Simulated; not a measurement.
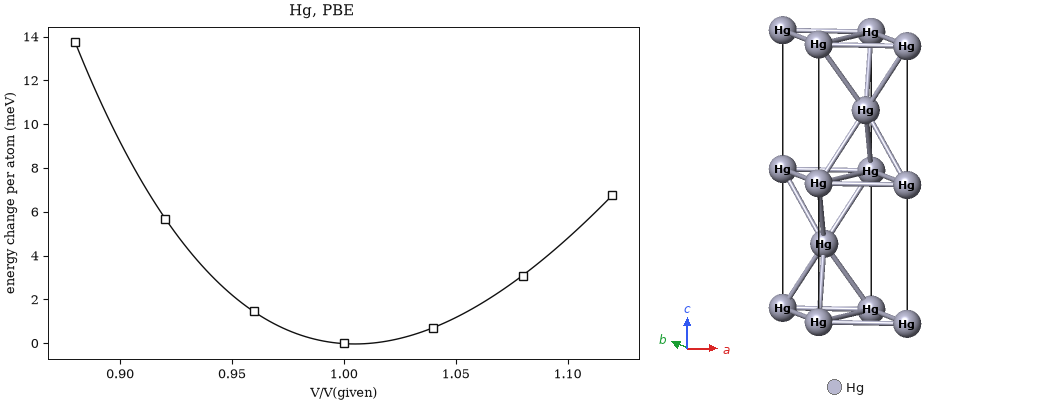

The figure shows the energy change per atom against V/V(given) for Hg, space group P6_3/mmc (No. 194). The conventional cell is drawn beside the plot.

Starting cell:
```xyz
4
Lattice="3.5672 0.0000 0.0000 -1.7836 3.0893 0.0000 0.0000 0.0000 11.3008" Properties=species:S:1:pos:R:3 pbc="T T T"
Hg   -1.7836    3.0893    0.0000
Hg   -1.7836    3.0893    5.6504
Hg    0.0000    2.0595    2.8252
Hg    1.7836    1.0298    8.4756
```

Calculation: plane-wave DFT, scalar-relativistic PAW made under PBE with cores redone for the functional, no dispersion; the given relaxed cell is scaled uniformly, energy at zero smearing counts from the unscaled cell, pressure at the given Fermi-Dirac smearing is positive in compression. Level: PBE, no spin polarisation.

- wave cutoff: 420 eV
- smearing width: 0.1 eV
- k mesh: 12×12×4

V(given) is 31.13 Å³/atom.

From this curve and the settings, what does the calculation give for the pressure at the same points?

The pressure falls from 1.19 GPa at V/V(given) 0.88 to −0.55 GPa at 1.12, and changes sign near 1.00.

```csv
V/V(given),pressure (GPa)
0.88,1.19
0.92,0.66
0.96,0.26
1.00,-0.03
1.04,-0.25
1.08,-0.42
1.12,-0.55
```

Keep in mind: no dispersion: the cell expands far past the measured one.

Cost: 7 timed runs behind this (PBE equation of state; inputs of 4 atoms) took 12 to 20 s of wall time each (median 15 s), on one thread of Intel Xeon Platinum 8259CL (Skylake/Cascade Lake). Launch command: `dft run input.yaml --threads 1 --pin off --max-ram 3584MiB --backend cpu --events-out ev --progress --plain --runs-dir out`. The hosts were shared, and the program was a development build.
